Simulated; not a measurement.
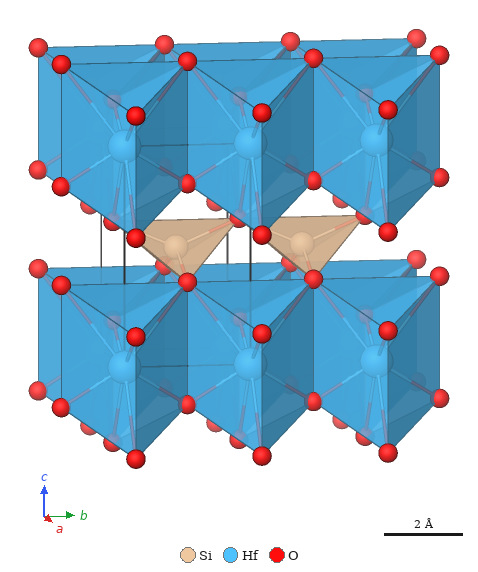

Starting structure of a crystal of HfSiO4 (built on the tetragonal host type). The picture is a polyhedral view of the cell of the calculation, repeated 1 × 2 × 1 with one cell outlined, seen slightly off an axis.

Computed with an electronic-structure code, DFT, PBEsol, plane waves, PAW.

Input
```yaml
crystal:
  lattice:
    - [3.316116791, 0.0, 0.0]
    - [0.0, 3.316116791, 0.0]
    - [0.0, 0.0, 5.7690040846]
  atoms:
    - { symbol: Si, position: [0.5, 0.5, 0.5] }
    - { symbol: Hf, position: [0.0, 0.0, 0.0] }
    - { symbol: O, position: [0.5, 0.0, 0.6223781974] }
    - { symbol: O, position: [0.0, 0.5, 0.8245681059] }
    - { symbol: O, position: [0.0, 0.5, 0.3776218026] }
    - { symbol: O, position: [0.5, 0.0, 0.1754318941] }
kpoints:
  mp_grid: { grid: [8, 8, 4] }
hamiltonian:
  xc: pbesol
scf:
  occupations: { method: fermi_dirac, width: 0.02 }
relax:
  f_tol: 0.005
  cell: {}
```

Command:
```bash
dft run input.yaml --threads 2 --pin off --max-ram 29491MiB --backend cpu --events-out ev --progress --plain --runs-dir out
```

Q: Where does the relaxation end?

A: The largest moves relative to the cell, 0.075 Å, are those of O3 and O5. O5 goes along −c. Hf and Si stay in place. Cell: a = b 3.316 → 3.310 Å (−0.2 %), c 5.769 → 5.447 Å (−5.6 %). Volume −5.9 %. Among the contacts that change: Hf2–O3 2.738 → 2.582 Å, Si1–O3 1.802 → 1.814 Å, Hf2–Hf2 3.316 → 3.310 Å, Hf2–O4 1.943 → 1.938 Å. Bond angles that change, for instance: Hf2–O3–Hf2 74.5° → 79.7°, O3–Si1–O3 133.9° → 131.7°, Si1–O3–Si1 133.9° → 131.7°. The space group stays P-4m2 (No. 115). After 7 accepted moves (10 points after the start) the energy has fallen by 13.6 meV per atom. The largest force component goes from 0.12 to 0.00098 eV/Å. The pressure goes from −6.39 to −0.01 GPa. At 3 points the geometry stayed and the basis and grid were re-selected for the new cell (energy shift of 2.0 meV per atom at most each time). Cost: 29 s on 2 threads of AMD EPYC 7R13 Processor (Zen 3), with other jobs on the host, peak memory 0.53 GiB.

The structure at the end:

```xyz
6
Lattice="3.3103 0.0000 0.0000 0.0000 3.3103 0.0000 0.0000 0.0000 5.4475" Properties=species:S:1:pos:R:3 pbc="T T T"
Si    1.6551    1.6551    2.7237
Hf    3.3103    3.3103    0.0000
O     1.6551    3.3103    3.4652
O     3.3103    1.6551    4.4389
O     3.3103    1.6551    1.9823
O     1.6551    3.3103    1.0086
```

The end point in the same view:

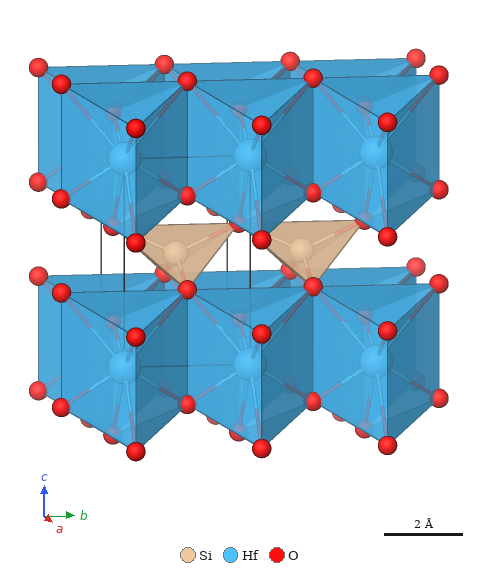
